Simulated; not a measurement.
**Geometry relaxation of Al (part 1 of 2)**

System: Al (I4₁/amd, 2 atoms in the cell).
Method: DFT, PBE, PAW with the program's default frozen-core files, scalar-relativistic, no spin polarisation.

The structure was built on a prototype by a generator; it need not be a known phase. It belongs to a series of runs on one base structure; here: cell relaxed at zero pressure. Figures and captions count atoms from 1; the log counts them from 0 in places.

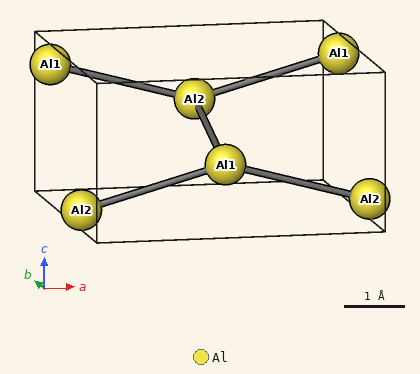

Fig. 1: The input geometry (ball-and-stick view of the cell 2 times as large as that of the calculation, set on its symmetry axes, seen slightly off an axis; atoms are numbered from 1 in the order of the input).

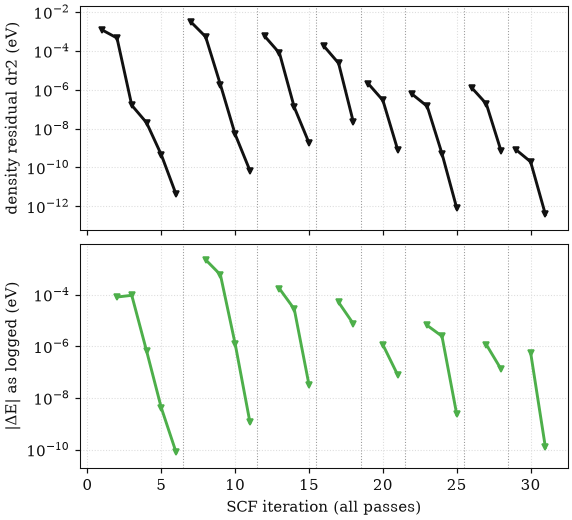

Fig. 2: Convergence of the self-consistent field: density residual dr2 and size of the energy change against the SCF iteration. The dotted lines part the SCF passes of the relaxation: geometry steps, rejected trials and re-solves on a re-selected basis. The 8 passes take 3 to 6 iterations each, 31 in all.

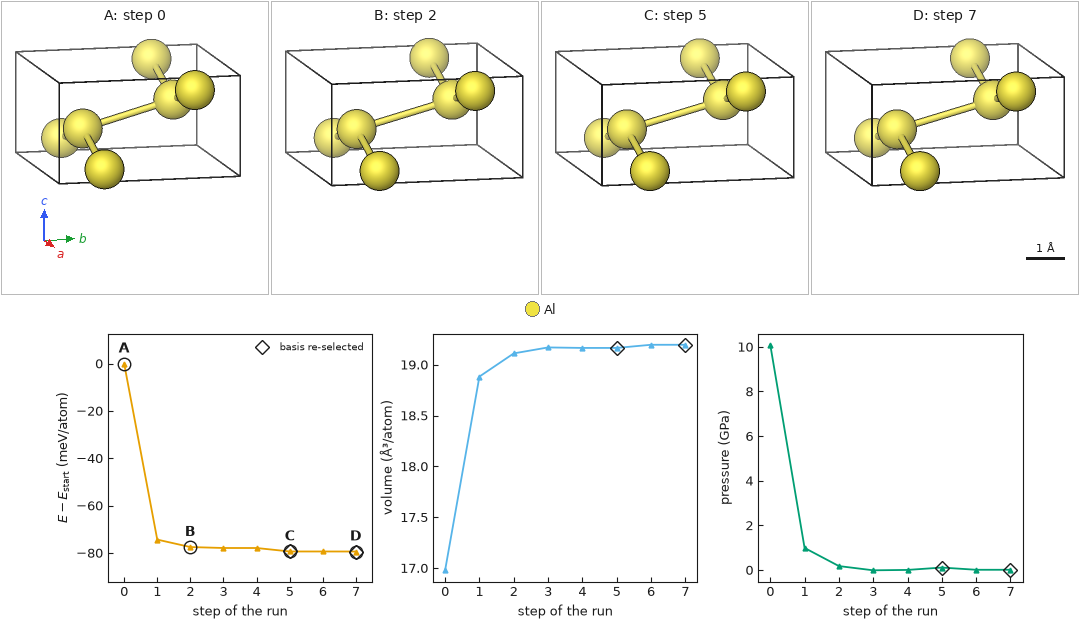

Fig. 3: Frames of the relaxation (ball-and-stick view of the cell 2 times as large as that of the calculation, set on its symmetry axes, seen slightly off an axis) above the curves, on which the letters mark them (the first geometry is step 0 here and step 1 in the log).

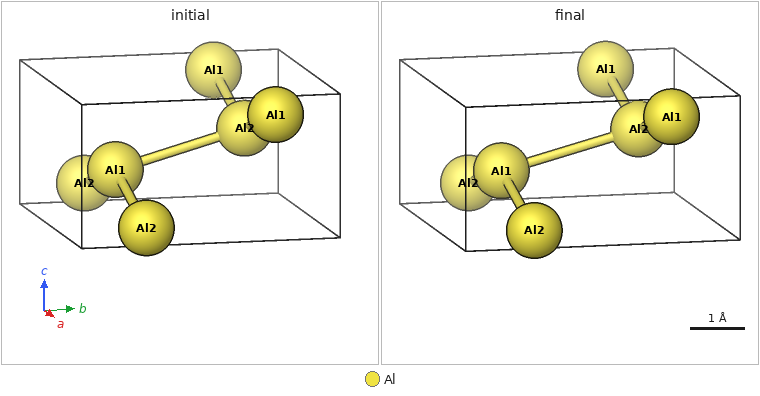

Fig. 4: Before (left) and after (right) the relaxation, at one scale (ball-and-stick view of the cell 2 times as large as that of the calculation, set on its symmetry axes, seen slightly off an axis). The atoms keep their places relative to the cell (all moves are under 0.005 Å). The drawn cell changes as follows: a = b 4.980 → 5.291 Å (+6.3 %), c 2.739 → 2.743 Å (+0.1 %); the volume changes by +13.1 %. Distances before and after: Al1–Al2 2.582 → 2.733 Å. The space group stays I4_1/amd (No. 141). Over 5 geometry steps the energy falls by 79.4 meV per atom. All forces vanish by symmetry, so only the cell relaxes. The pressure goes from 10.09 to 0.01 GPa. The basis was re-selected once at an unchanged geometry, which shifts the energy a little without any move. The energy change given includes the shifts at the re-selections in mid-walk, which come without any move. A last SCF at the same geometry on a re-selected plane-wave basis shifts the energy by next to nothing (0.0 meV per atom). (Atoms are counted from 1 in the order of the input.)

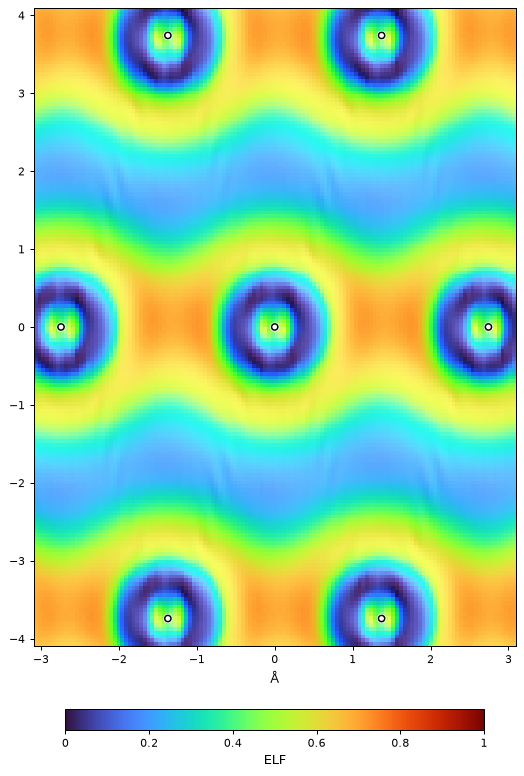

Fig. 5: Electron localisation function on the (110) plane of the conventional cell. Circles mark the nuclei in the plane (Al). The section cuts through Al sites. In a PAW calculation such maps are meaningful between the atoms, not at the nuclei.

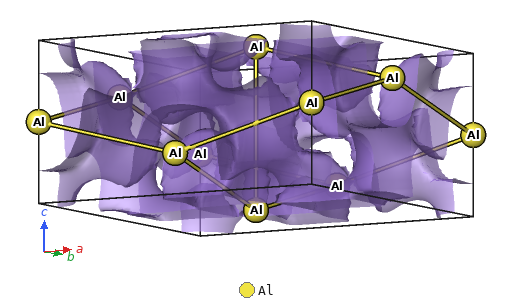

Fig. 6: Isosurface of the electron localisation function at 0.6 (purple), seen at an oblique angle. Only the valence region is drawn (cores and ρ < 0.01 e/Å³ removed). Sticks mark near contacts. The outline is the cell set on symmetry axes. Along the contacts the grid gives the following. Al–Al (2.73 Å): the ELF peaks at about 0.80 between the atoms, which marks a covalent bond.

The input and output of the run follow.

**Input**
```yaml
crystal:
  lattice:
    - [-2.4898262908, 2.4898262908, 1.3694044599]
    - [2.4898262908, -2.4898262908, 1.3694044599]
    - [2.4898262908, 2.4898262908, -1.3694044599]
  atoms:
    - { symbol: Al, position: [-0.375, -0.125, -0.25] }
    - { symbol: Al, position: [0.375, 0.125, 0.25] }
kpoints:
  mp_grid: { grid: [16, 16, 16] }
scf:
  occupations: { method: fermi_dirac, width: 0.05 }
hamiltonian:
  xc: pbe
  pseudopotentials: { kind: paw }
output:
  forces: true
  stress: true
  write_density: true
  write_potential: true
  elf: true
  volumetric_format: npy
relax:
  f_tol: 0.005
  max_steps: 40
  cell: {}
```

Launch command:
```bash
dft run input.yaml --threads 1 --pin off --max-ram 2048MiB --backend cpu --events-out ev --progress --plain --runs-dir out
```

**Log**
```
Engine: dft, x86_64-unknown-linux-gnu
Pseudopotentials: kind: paw
Pseudopotential: Al, paw, valence charge 3, recommended cutoff 420 eV (normal), Al.paw
Functional definition: PBE
  parameter kappa = 0.804
  parameter beta = 0.06672455060314922
  exchange = pbe_x(kappa = kappa, mu = beta*pi^2/3)
  correlation = pbe_c(beta = beta)
Crystal: 2 atoms, lattice volume = 33.957 Å³
Basis set: ecut = 420 eV, 681 PW (Γ), exchange–correlation on 54×54×54 points (8 copies of the dense FFT grid, shifted against one another)
Bands: 7, of which v1, the nominal top of the filled ones, is band 3 counted from 1 (2 counted from 0)
Symmetry: 16 space group operations
Space group: I41/amd (ITA 141), of the structure as read, at distance tolerance 3.2e-5 Å
k-points: 349 of 4096
Non-local potential: Al, projectors of the file, l = 0: 2, l = 1: 2, l = 2: 1
PAW form: soft (Blöchl's): semilocal exchange-correlation on the pseudo side does not see the compensation charge
PAW one-centre angular grid: Al, 110 points (default); XC on 64 Gauss nodes
Initial density: superposition of atomic densities (neutral atoms: chi_scale 0, normalization atom), corrected by the library's trained network
Initial wavefunctions: pseudopotential atomic-orbital guess
Functional: x = pbe(κ = 0.804, μ = 0.2195149727645171), c = pbe(β = 0.06672455060314922)
SCF iter   1: F=—  HF=-1074.291772 eV  |F-HF|=—  |Δ(HF+E_count)|=         —  Δρ=1.81e-3  dr2=1.18e-3  ethr=1.77e-3  ⟨swp⟩=5.3  Hψ=20286  notcnv=0
preconditioner: auto → none  [metal: Δε(μ)=0.022 eV  Ē_g=8.731 eV  σ=0.050 eV  W_gap=0.11  n_scr=4 (ndim 8)  ℏωp=15.6 eV  f_vac=0.000  D(μ)=0.92/eV (n_scr^D=4)  sad-step TF]
SCF iter   2: F=—  HF=-1074.291691 eV  |F-HF|=—  |Δ(HF+E_count)|=   8.05e-5  Δρ=1.11e-3  dr2=4.58e-4  ethr=1.97e-5  ⟨swp⟩=1.2  Hψ=5313  notcnv=0
SCF iter   3: F=—  HF=-1074.291597 eV  |F-HF|=—  |Δ(HF+E_count)|=   9.38e-5  Δρ=3.28e-5  dr2=1.58e-7  ethr=7.63e-6  ⟨swp⟩=1.3  Hψ=2621  notcnv=0
SCF iter   4: F=—  HF=-1074.291597 eV  |F-HF|=—  |Δ(HF+E_count)|=   6.70e-7  Δρ=7.43e-6  dr2=2.01e-8  ethr=2.63e-9  ⟨swp⟩=2.1  Hψ=3565  notcnv=0
iter 5 did not close the SCF: its close was put off for the readings that it lacked (scf_convergence_deferred on its scf_iter line)
SCF iter   5: F=-1074.291597 eV  HF=-1074.291597 eV  |F-HF|=1.19e-10  |Δ(HF+E_count)|=   4.12e-9  Δρ=1.30e-6  dr2=4.48e-10  ethr=3.35e-10  ⟨swp⟩=1.2  Hψ=2619  notcnv=0
SCF iter   6: F=-1074.291597 eV  HF=-1074.291597 eV  |F-HF|=1.59e-12  |Δ(HF+E_count)|=  7.84e-11  Δρ=1.41e-7  dr2=4.12e-12  ethr=7.46e-12  ⟨swp⟩=3.3  Hψ=9300  notcnv=0
SCF 1 converged in 6 iterations: F = -1074.291597 eV  dr2 = 4.12e-12
  greatest PAW one-centre occupation: 0.490 electrons in one spin orbital (limit 2), on the Al atom at site 1 (counted from 0), in its partial waves of l = 0
relax step   1: F+E_penalty+E_count = -1074.29159651 eV  Δ(F+E_penalty+E_count) = +0.000e0 eV  max|allowed force component| = 8.674e-19 eV/Å  Δτ_max = 0.0000 Å  P = +10.093 GPa  Ω = 33.957 Å³  (6 SCF iters, accepted)
Crystal: 2 atoms, lattice volume = 37.766 Å³
Basis set: ecut = 420 eV, 733 PW (Γ), exchange–correlation on 54×54×54 points (8 copies of the dense FFT grid, shifted against one another)
Initial density: handed on by an earlier stage of this run
Initial wavefunctions: those handed on with the density
iter 1 solved again at ethr=5.30e-5 eV; its pass at ethr=3.10e-3 eV (dr2=3.18e-3 eV) is discarded
SCF iter   1: F=—  HF=-1074.443151 eV  |F-HF|=—  |Δ(HF+E_count)|=         —  Δρ=2.63e-3  dr2=3.09e-3  ethr=5.30e-5  ⟨swp⟩=1.0  Hψ=24463  notcnv=0
preconditioner: auto → none  [metal: Δε(μ)=0.018 eV  Ē_g=8.227 eV  σ=0.050 eV  W_gap=0.09  n_scr=4 (ndim 8)  ℏωp=14.8 eV  f_vac=0.000  D(μ)=1.02/eV (n_scr^D=4)]
SCF iter   2: F=—  HF=-1074.440915 eV  |F-HF|=—  |Δ(HF+E_count)|=   2.24e-3  Δρ=1.14e-3  dr2=5.32e-4  ethr=5.15e-5  ⟨swp⟩=1.0  Hψ=2443  notcnv=0
SCF iter   3: F=—  HF=-1074.440326 eV  |F-HF|=—  |Δ(HF+E_count)|=   5.89e-4  Δρ=7.63e-5  dr2=1.84e-6  ethr=8.87e-6  ⟨swp⟩=1.9  Hψ=3289  notcnv=0
SCF iter   4: F=—  HF=-1074.440325 eV  |F-HF|=—  |Δ(HF+E_count)|=   1.23e-6  Δρ=3.95e-6  dr2=5.04e-9  ethr=3.33e-9  ⟨swp⟩=7.1  Hψ=10265  notcnv=0
SCF iter   5: F=-1074.440325 eV  HF=-1074.440325 eV  |F-HF|=2.98e-11  |Δ(HF+E_count)|=   1.14e-9  Δρ=4.82e-7  dr2=6.83e-11  ethr=8.40e-11  ⟨swp⟩=4.0  Hψ=9203  notcnv=0
SCF 2 converged in 5 iterations: F = -1074.440325 eV  dr2 = 6.83e-11
  greatest PAW one-centre occupation: 0.481 electrons in one spin orbital (limit 2), on the Al atom at site 1 (counted from 0), in its partial waves of l = 0
relax step   2: F+E_penalty+E_count = -1074.44032490 eV  Δ(F+E_penalty+E_count) = -1.487e-1 eV  max|allowed force component| = 4.337e-19 eV/Å  Δτ_max = 0.0000 Å  P = +0.990 GPa  Ω = 37.766 Å³  energy of the carried Pulay correction = -1.168e-3 eV  (5 SCF iters, dr2 threshold 2.00e-7 eV, accepted)
Crystal: 2 atoms, lattice volume = 38.222 Å³
Basis set: ecut = 420 eV, 749 PW (Γ), exchange–correlation on 54×54×54 points (8 copies of the dense FFT grid, shifted against one another)
iter 1 solved again at ethr=8.84e-6 eV; its pass at ethr=3.10e-3 eV (dr2=5.30e-4 eV) is discarded
SCF iter   1: F=—  HF=-1074.446824 eV  |F-HF|=—  |Δ(HF+E_count)|=         —  Δρ=1.04e-3  dr2=5.63e-4  ethr=8.84e-6  ⟨swp⟩=2.0  Hψ=23216  notcnv=0
preconditioner: auto → none  [metal: Δε(μ)=0.035 eV  Ē_g=8.173 eV  σ=0.050 eV  W_gap=0.17  n_scr=4 (ndim 8)  ℏωp=14.7 eV  f_vac=0.000  D(μ)=0.99/eV (n_scr^D=4)]
SCF iter   2: F=—  HF=-1074.446655 eV  |F-HF|=—  |Δ(HF+E_count)|=   1.69e-4  Δρ=3.87e-4  dr2=7.60e-5  ethr=8.84e-6  ⟨swp⟩=1.0  Hψ=2443  notcnv=0
SCF iter   3: F=—  HF=-1074.446627 eV  |F-HF|=—  |Δ(HF+E_count)|=   2.75e-5  Δρ=2.16e-5  dr2=1.25e-7  ethr=3.33e-9  ⟨swp⟩=6.8  Hψ=12334  notcnv=0
SCF iter   4: F=-1074.446627 eV  HF=-1074.446627 eV  |F-HF|=2.89e-10  |Δ(HF+E_count)|=   3.16e-8  Δρ=2.15e-6  dr2=1.82e-9  ethr=2.08e-9  ⟨swp⟩=4.9  Hψ=10700  notcnv=0
SCF 3 converged in 4 iterations: F = -1074.446627 eV  dr2 = 1.82e-9
  greatest PAW one-centre occupation: 0.480 electrons in one spin orbital (limit 2), on the Al atom at site 1 (counted from 0), in its partial waves of l = 0
relax step   3: F+E_penalty+E_count = -1074.44662700 eV  Δ(F+E_penalty+E_count) = -6.302e-3 eV  max|allowed force component| = 1.735e-18 eV/Å  Δτ_max = 0.0000 Å  P = +0.177 GPa  Ω = 38.222 Å³  energy of the carried Pulay correction = -1.288e-3 eV  (4 SCF iters, dr2 threshold 2.00e-7 eV, accepted)
Crystal: 2 atoms, lattice volume = 38.340 Å³
iter 1 solved again at ethr=2.74e-6 eV; its pass at ethr=3.10e-3 eV (dr2=1.65e-4 eV) is discarded
SCF iter   1: F=—  HF=-1074.447472 eV  |F-HF|=—  |Δ(HF+E_count)|=         —  Δρ=5.81e-4  dr2=1.77e-4  ethr=2.74e-6  ⟨swp⟩=2.2  Hψ=22555  notcnv=0
preconditioner: auto → none  [metal: Δε(μ)=0.008 eV  Ē_g=8.162 eV  σ=0.050 eV  W_gap=0.04  n_scr=4 (ndim 8)  ℏωp=14.7 eV  f_vac=0.000  D(μ)=1.02/eV (n_scr^D=4)]
SCF iter   2: F=—  HF=-1074.447421 eV  |F-HF|=—  |Δ(HF+E_count)|=   5.05e-5  Δρ=2.12e-4  dr2=2.31e-5  ethr=2.74e-6  ⟨swp⟩=1.0  Hψ=2443  notcnv=0
SCF iter   3: F=-1074.447414 eV  HF=-1074.447414 eV  |F-HF|=7.44e-9  |Δ(HF+E_count)|=   7.40e-6  Δρ=9.54e-6  dr2=2.15e-8  ethr=3.33e-9  ⟨swp⟩=6.5  Hψ=11781  notcnv=0
SCF 4 converged in 3 iterations: F = -1074.447414 eV  dr2 = 2.15e-8
relax step   4: F+E_penalty+E_count = -1074.44741383 eV  Δ(F+E_penalty+E_count) = -7.868e-4 eV  max|allowed force component| = 6.505e-19 eV/Å  Δτ_max = 0.0000 Å  P = -0.012 GPa  Ω = 38.340 Å³  energy of the carried Pulay correction = -1.314e-3 eV  (3 SCF iters, dr2 threshold 2.00e-7 eV, accepted)
Crystal: 2 atoms, lattice volume = 38.330 Å³
iter 1 solved again at ethr=3.26e-8 eV; its pass at ethr=3.10e-3 eV (dr2=1.95e-6 eV) is discarded
```

Run time: the run behind this (2 atoms in its input) took 24 s (wall time) on one thread of Intel Xeon Platinum 8488C (Sapphire Rapids), with a peak memory of 0.46 GiB. The host was shared, and the program was a development build.
